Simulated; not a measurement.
ZnSe (slab)

Input file:

```
crystal:
  lattice:
    - [4.0891729114, -3.071e-07, 0.0]
    - [-2.0445861897, 3.5413277753, 0.0]
    - [0.0, 0.0, 24.80091196]
  atoms:
    - { symbol: Zn, position: [0.3333333333, 0.6666666667, 0.3685834026] }
    - { symbol: Se, position: [0.6666666667, 0.3333333333, 0.3773752948] }
  periodic: [true, true, false]
basis:
  ecutwfc: 420
kpoints:
  mp_grid: { grid: [12, 12, 1] }
hamiltonian:
  xc: pbe
scf:
  occupations: { method: gaussian, width: 0.02 }
output:
  forces: true
  stress: true
  eigenvalues: true
  write_density: true
  write_potential: true
  elf: true
  volumetric_format: npy
relax:
  adjacent_minimum: "off"
  f_tol: 0.005
  max_steps: 80
  cell: { stress_2d_tol: 0.02 }
```

Run with:

```sh
dft run input.yaml --threads 4 --pin off --max-ram 11264MiB --backend cpu --events-out ev --progress --plain --runs-dir out
```

The calculation used DFT PBE, scalar-relativistic, plane waves, PAW.

What can the converged valence pseudo-density and electron localisation function tell about the bonding?

Answer. Zn–Se (2.37 Å): the density is about 0.53 e/Å³ at the midpoint; the ELF is about 0.60 at the midpoint.

Does the calculation give a band gap?

Answer. It is gapped, with a Kohn–Sham gap of 1.8 eV on the k-point mesh (the band edges may lie off the mesh, which would make the gap smaller).

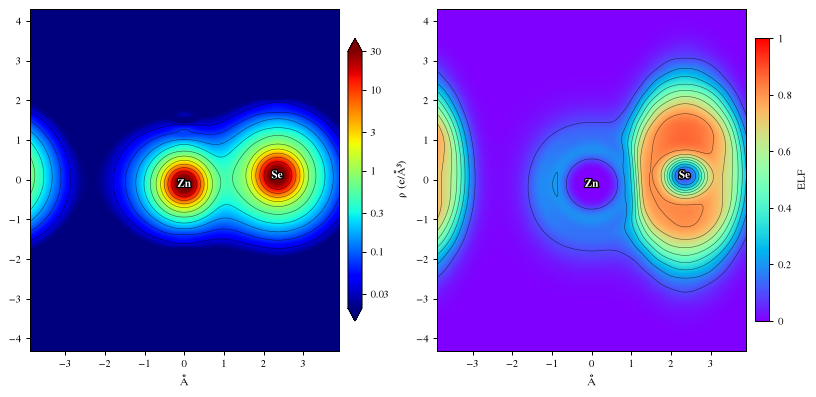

Computed valence pseudo-density and electron localisation function on the (110) plane of the calculation cell, a cut from vacuum to vacuum, in this order. 

Time and hardware: a run of the PBE cell relaxation behind this (2 atoms in its input) took 6.4 s of wall time on 4 threads of AMD EPYC 7R43 (Zen 3), with a peak memory of 0.72 GiB. The host was shared, so the time is rough. The program was a development build.
